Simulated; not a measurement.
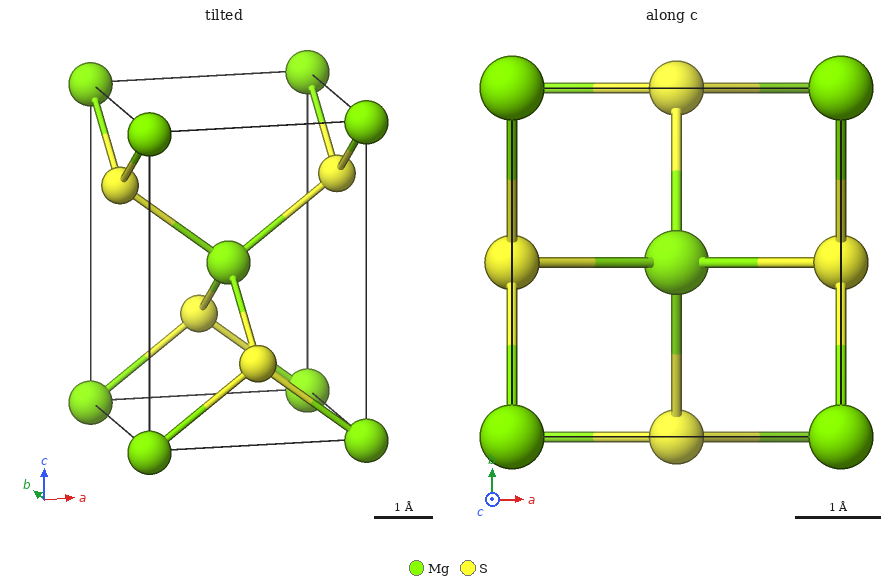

View slightly off an axis and along the c axis, drawn as a ball-and-stick model. The conventional unit cell is outlined; an atom on or near a face, edge or corner is repeated at each equivalent position.

MgS, space group Imm2 (No. 44), a = 3.886 Å, b = 4.121 Å, c = 5.662 Å, α = 90.00°, β = 90.00°, γ = 90.00°. The cell started as a structure type filled with these elements by a generator (whether the compound takes this form wasn't checked). The cell was then strained or its atoms displaced on purpose. It was run through an electronic-structure code as a DFT input.

This one geometry was computed with an electronic-structure code (DFT, plane waves, PAW) at three levels of theory: r2SCAN, PBE and HSE06. It was relaxed with r2SCAN and then strained.

**How does the band gap change with the level of theory?**

PBE: a gap of 3.25 eV, direct; r2SCAN: a gap of 3.91 eV, direct; HSE06: a gap of 4.30 eV, direct.

**Collect the results in a table.**

| level | cutoff (eV) | k-mesh of the run's cell | gap (eV) | pressure (GPa) |
| --- | --- | --- | --- | --- |
| r2SCAN | 500 | 8×8×8 | 3.91 | 0.0 |
| PBE | 420 | 8×8×8 | 3.25 | 1.1 |
| HSE06 | 420 | 6×6×6 | 4.30 | 0.0 |

Gaps are taken on the k-mesh, the band path or extra points of each run.

Wall-clock times with 2 atoms in the input: PBE single point, 2.9 s; r2SCAN single point, 6.4 s; HSE06 single point, 48 s. They ran on 4 threads of Arm Neoverse N1. Each time covers all that its run computed. The hosts were shared, so the times are rough. The program was a development build.
